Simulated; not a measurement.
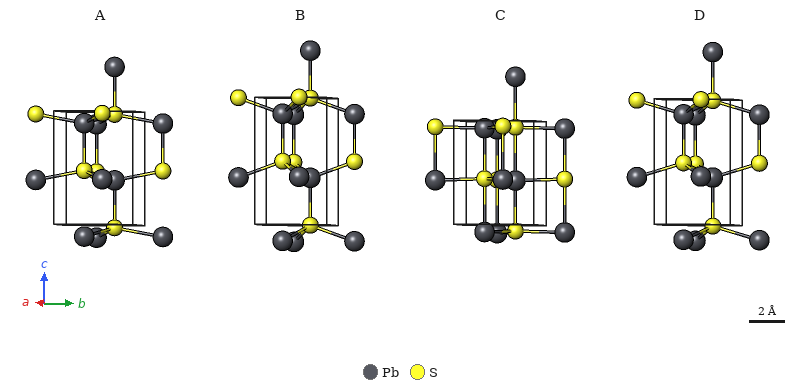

4 geometries from one relaxation of crystalline PbS (a generated structure, set up in P6_3mc) (coarse preliminary run), in shuffled order. The picture is a ball-and-stick view of the cell of the calculation, seen from a free direction.

These are results of an electronic-structure code, DFT PBE, scalar-relativistic, plane waves, PAW, not measurements. Set-up: plane-wave cutoff 420 eV; k-point mesh 6 × 6 × 4; occupations gaussian; smearing width 0.1 eV; no spin polarisation; cell and atoms relaxed; force threshold 0.04 eV/Å; at most 70 steps.

> Put them in the order of the run, from the start to the converged end.

B, D, A, C. They are steps 0, 3, 5, 12, at +117 meV per atom, +56.5 meV per atom, +25.4 meV per atom relative to the last. The energy falls by 117 meV per atom in 9 accepted moves (12 points after the start). The largest force component goes from 0.019 to 0.0066 eV/Å. The pressure goes from 4.90 to 0.04 GPa. The line search rejected the trial steps at points 7, 10 of the run, counted from 0. The SCF was repeated once at an unchanged geometry on a basis and grid sized afresh for the cell, which shifted the energy by 0.7 meV per atom at most. The largest moves relative to the cell, 0.34 Å, are those of Pb and S atoms. Largest moves by element: Pb 0.34 Å, S 0.34 Å. The drawn cell changes as follows: a = b 4.503 → 5.024 Å (+11.6 %), c 7.409 → 6.050 Å (−18.3 %); the volume changes by +1.6 %. Some distances before and after: Pb–S 4.644 → 3.109 Å, Pb–S 2.764 → 2.941 Å, Pb–S 2.764 → 2.902 Å. Bond angles that change, for instance: Pb–S–Pb 109.9° → 91.7°, S–Pb–S 109.9° → 91.7°, Pb–S–Pb 109.1° → 119.9°. The space group stays P6_3mc (No. 186). The run took 2.5 min on 1 thread of Intel(R) Xeon(R) Processor @ 2.50GHz (Skylake/Cascade Lake) (shared host), peak memory 0.4 GiB.
